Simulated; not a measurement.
# Fe₂Co₃: what the fields show

Input file:

```
crystal:
  lattice:
    - [2.0066893721, 1.1585626492, 4.0754630957]
    - [-2.0066893721, 1.1585626492, 4.0754630957]
    - [0.0, -2.3171252984, 4.0754630957]
  atoms:
    - { symbol: Fe, position: [0.7996147707, 0.7996147707, 0.7996147707], spin: 2.87 }
    - { symbol: Fe, position: [0.2003852293, 0.2003852293, 0.2003852293], spin: 2.87 }
    - { symbol: Co, position: [0.6010232482, 0.6010232482, 0.6010232482], spin: 2.02 }
    - { symbol: Co, position: [0.0, 0.0, 0.0], spin: 2.06 }
    - { symbol: Co, position: [0.3989767518, 0.3989767518, 0.3989767518], spin: 2.02 }
basis:
  ecutwfc: 420
kpoints:
  mp_grid: { grid: [12, 12, 12] }
  band_path:
    path:
      - [[0.0, 0.0, 0.0], [0.5, 0.5, 0.5], [0.77945752, 0.22054248, 0.5]]
      - [[0.5, -0.22054248, 0.22054248], [0.5, 0.0, 0.0], [0.0, 0.0, 0.0], [0.36027124, -0.36027124, 0.0]]
      - [[0.63972876, 0.0, 0.36027124], [0.5, 0.0, 0.5], [0.0, 0.0, 0.0]]
    npoints: 14
hamiltonian:
  xc: pbe
scf:
  occupations: { method: gaussian, width: 0.1 }
  n_extra_bands: 12
output:
  forces: true
  stress: true
  eigenvalues: true
  populations: true
  dos: { projected: true, de: 0.02, nscf_kmesh: { grid: [15, 15, 15] } }
  bader: true
  write_density: true
  write_potential: true
  elf: true
  volumetric_format: npy
magnetization:
  spin_polarized: true
checkpoint:
  read: start.run
  write: ck
  compress: false
  write_wavefunctions: false
  write_every: 100000
```

Run with:

```sh
dft run input.yaml --threads 4 --pin off --max-ram 8192MiB --backend cpu --events-out ev --progress --plain --runs-dir out
```

Below, planes, directions and counts refer to the conventional cell (a = 4.01 Å, b = 4.01 Å, c = 12.23 Å, α = 90.00°, β = 90.00°, γ = 120.00°).

Space group R-3m; a structure generated by program, which may or may not match a known phase; spin-polarised.

All numbers below come from DFT PBE, scalar-relativistic, plane waves, PAW.

Core electrons are frozen (PAW), and the valence fields are smoothed inside the atomic spheres.

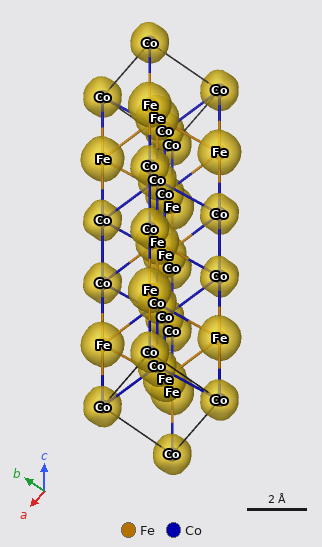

Figure 1. Isosurface of the spin density at +0.3 e/Å³ (yellow), seen at an oblique angle. Sticks mark near contacts.

> Describe the spin distribution.

The largest spin moments sit on Fe: +2.6 μB (×6); Co: +1.9 μB (×9) in one cell of 15 atoms: parallel main moments (a ferromagnetic arrangement) in this solution. The cell of the calculation (5 atoms) carries 10.5 μB of net spin moment.

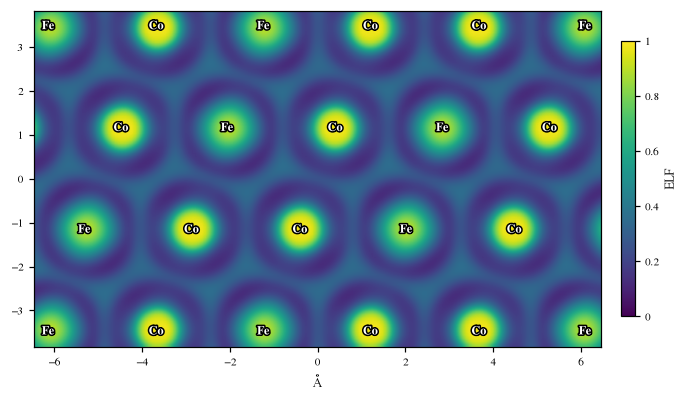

Figure 2. ELF on the (110) plane of the conventional cell.

> What do the fields say about this system?

The plane passes through Fe and Co nuclei.
Fe–Co (2.43 Å): the ELF is about 0.25 at the midpoint; no localised pair shows between them.
Co–Co (2.45 Å): the ELF is about 0.25 at the midpoint (no shared electron pair shows on this line).
Fe–Fe (2.46 Å): the ELF is about 0.25 at the midpoint: no localised pair shows between them.
The features right at Fe and Co lie inside the PAW spheres, where the map follows smoothed inner orbitals and isn't to be read closely.

> Which way does charge flow, and how much by Bader's partition?

Electrons move from Fe towards Co. Bader charges: Fe +0.13 and Co −0.09 e.

> Metal or insulator at this level of theory?

It is metallic or semimetallic at this level of theory: no gap opens.

The run behind this (5 atoms in its input, 2 SCF iterations) took 98 s of wall time on 4 threads of AMD EPYC (Zen 3), with a peak memory of 1.1 GiB. The host was shared, so the time is rough. The program was a development build.
